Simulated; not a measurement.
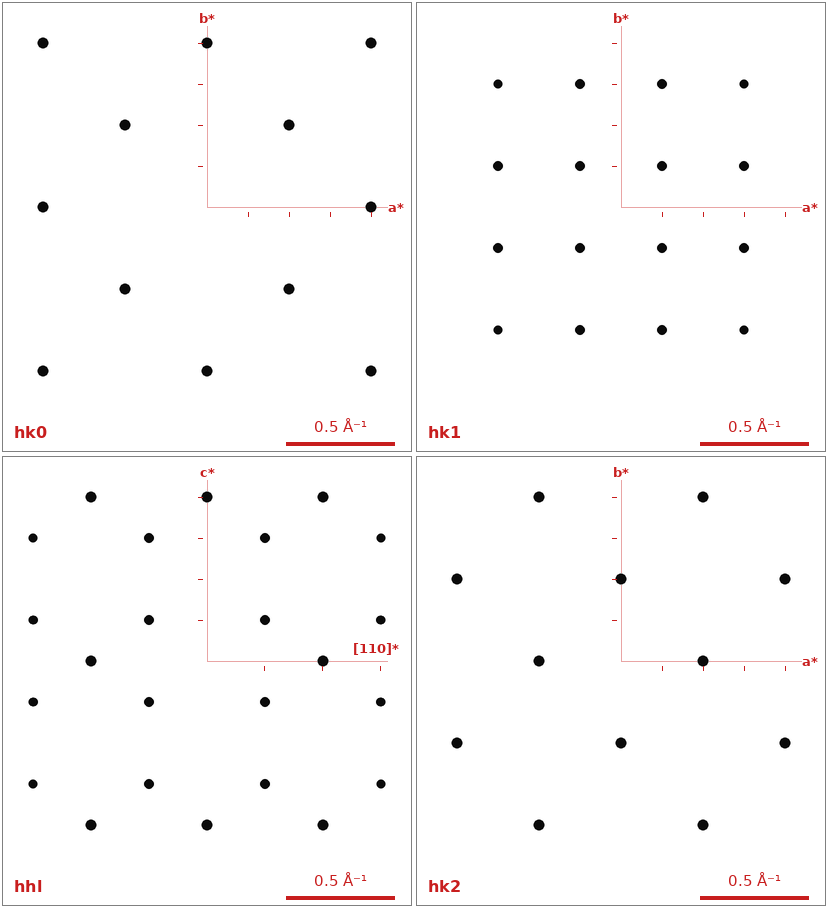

Four undistorted layers of reciprocal space, calculated for a single crystal (neutrons, kinematic |F|², B = 0.5 Å²). Tick marks count the reciprocal lattice steps of the conventional cell along each axis.

Read the reciprocal cell and give the direct cell.

a* = 0.191, b* = 0.191, c* = 0.191 Å⁻¹; the cell is cubic with a = 5.25 Å.

List the systematic absences.

Reflections are present only under these conditions. hkl: h + k = 2n, h + l = 2n; hk0: h = 2n, h + k = 4n; hhl: h + l = 2n; h00: h = 4n. The lattice is face-centred (F). Further gaps, such as 2 2 2, 4 4 2, come from atoms on special positions, not from the group's general conditions.

Which space groups fit?

The intensities have Laue symmetry m-3m (the hk0 layer shows 4mm, hk1 shows 4mm). With these conditions only Fd-3m (No. 227) fits. The compound is Cu. Structure: coordinates from a relaxation with the program, DFT, r2SCAN, plane waves (500 eV) with PAW, scalar-relativistic; the starting structure was generated, so it need not be a known form of this composition.

Cost: the r2SCAN relaxation behind this (2 atoms in its input) took 55 s of wall time on one thread of Intel Xeon Platinum 8259CL (Skylake/Cascade Lake). Command: `dft run input.yaml --threads 1 --pin off --max-ram 3584MiB --backend cpu --events-out ev --progress --plain --runs-dir out`. The host was shared, and the program was a development build.
